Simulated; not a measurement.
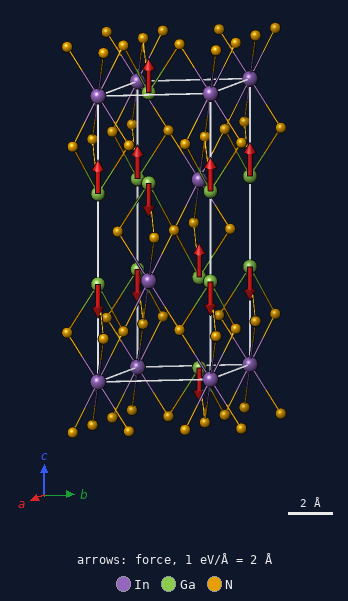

Starting geometry of solid InGa₂N₃ (a generated structure, set up in R-3m) (coarse preliminary run) with the computed forces as red arrows. Style: ball-and-stick. Shown: the conventional cell (3 times the calculation's cell), slightly off an axis. Lengths and directions refer to the drawn axes.

Level of theory: DFT PBE, scalar-relativistic, plane waves, PAW. (plane-wave cutoff 420 eV; k-point mesh 6 × 6 × 6; occupations gaussian; smearing width 0.1 eV; no spin polarisation; cell and atoms relaxed; force threshold 0.04 eV/Å; at most 70 steps)

Q: What follows when this structure is relaxed?

A: It isn't relaxed: the largest force vector, on Ga atoms, is 0.81 eV/Å. The atoms end up moving mostly along the starting forces (cosine between the two patterns 1.00). The largest moves relative to the cell, 0.74 Å, are those of Ga atoms. N and In stay in place. The volume changes by −9.5 %, with a = b 5.282 → 5.882 Å (+11.4 %), c 13.366 → 9.759 Å (−27.0 %). Near-neighbour distances that change, for instance: Ga–In 4.565 → 2.596 Å, Ga–N 2.791 → 1.955 Å, In–N 2.700 → 2.351 Å. The space group stays R-3m (No. 166). The energy falls by 1076 meV per atom in 12 accepted moves (14 points after the start). The largest force component goes from 0.81 to 0.0093 eV/Å. The pressure goes from −12.75 to 0.14 GPa. At 2 points the geometry stayed and the basis and grid were re-selected for the new cell (energy shift of 11.2 meV per atom at most each time).

Timing: the PBE cell relaxation behind this (6 atoms in its input) took 82 s of wall time on one thread of Intel Xeon Platinum 8488C (Sapphire Rapids), with a peak memory of 0.52 GiB. The command was `dft run input.yaml --threads 1 --pin off --max-ram 2560MiB --backend cpu --events-out ev --progress --plain --runs-dir out`. The host was shared, and the program was a development build.
